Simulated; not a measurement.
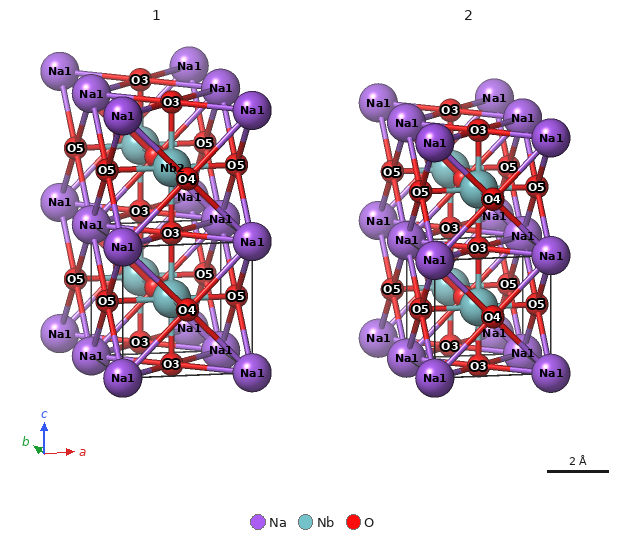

Two geometries of crystalline NaNbO₃ (built on the cubic perovskite type), drawn at one scale. One is the start of a relaxation, the other its converged end. Style: ball-and-stick. Shown: the cell of the calculation, repeated 1 × 2 × 2 with one cell outlined, slightly off an axis.

Theory: DFT, PBE, plane waves, PAW. Set-up: plane-wave cutoff 420 eV; k-point mesh 6 × 6 × 6; occupations fermi dirac; smearing width 0.02 eV; no spin polarisation; cell and atoms relaxed; force threshold 0.005 eV/Å.

### Which geometry has the lower energy?

Structure 2 is the relaxed one. The energy falls by 2.875 eV per cell of the calculation in 5 accepted moves (7 points after the start). All forces vanish by symmetry, so only the cell relaxes. Pressure: −28.21 GPa at the start and 0.00 GPa at the end. At 2 points the geometry stayed and the basis and grid were re-selected for the new cell (energy shift of 16.5 meV per cell of the calculation at most each time). The atoms keep their places relative to the cell (all moves are under 0.005 Å). Cell: a = b = c 4.431 → 3.976 Å (−10.3 %). Volume −27.7 %. Among the contacts that change: Na1–O3 3.133 → 2.812 Å, Nb2–O3 2.215 → 1.988 Å. The space group stays Pm-3m (No. 221).
